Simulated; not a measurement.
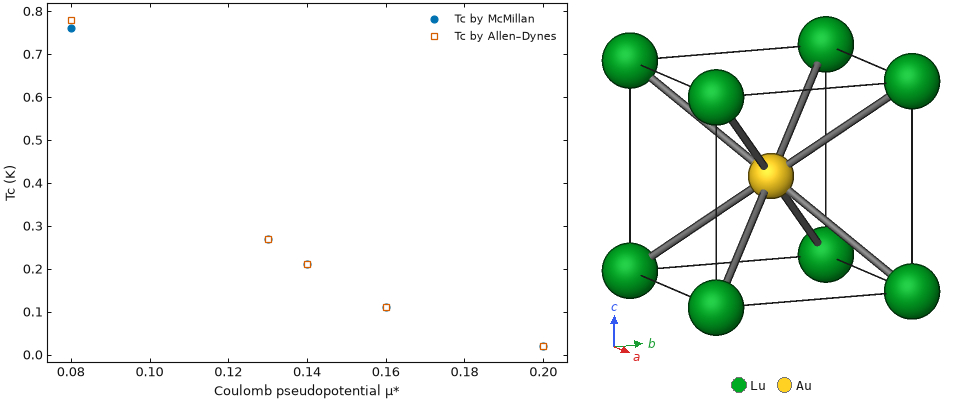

Plotted: Tc by McMillan and Tc by Allen–Dynes against Coulomb pseudopotential μ* for LuAu, space group Pm-3m (No. 221) (cell built by us, not taken from a database). The cell is drawn beside the plot.

Structure:
```yaml
crystal:
  lattice:
    - [3.47789, 0.00000, 0.00000]
    - [0.00000, 3.47789, 0.00000]
    - [0.00000, 0.00000, 3.47789]
  atoms:
    - { symbol: Lu, position: [0.00000, 0.00000, 0.00000] }
    - { symbol: Au, position: [0.50000, 0.50000, 0.50000] }
```

Calculation: plane-wave density functional theory, PAW datasets, Methfessel-Paxton smearing 0.2 eV: electron-phonon coupling from a displaced supercell and closed forms of the transition temperature against the Coulomb pseudopotential; spin fluctuations left out. Level: PBEsol, no spin polarisation.

| setting | value |
| --- | --- |
| PAW set | soft_2 |
| wave cutoff | 420 eV |
| k mesh | 10×10×10 |
| supercell | (2, 2, 2) |
| fine mesh | 20×20×20 |

The points at Coulomb pseudopotential μ* 0.10 and 0.12 are left out of the plot. What values does the calculation give there?

| Coulomb pseudopotential μ* | Tc by McMillan (K) | Tc by Allen–Dynes (K) |
| --- | --- | --- |
| 0.10 | 0.53 | 0.54 |
| 0.12 | 0.34 | 0.35 |

Keep in mind: no spin-orbit coupling, which matters for these elements; not converged in the fine mesh; small supercell, couplings not converged in it.

The PBEsol phonon run behind this took 38 s of wall time on 8 threads of AMD EPYC 9R45 (Zen 5), with a peak memory of 3.4 GiB. The command was `dft run input.yaml --threads 8 --pin off --max-ram 15360MiB --backend cpu --events-out ev --progress --plain --runs-dir out`. The host was shared, so the time is rough. The program was a development build.
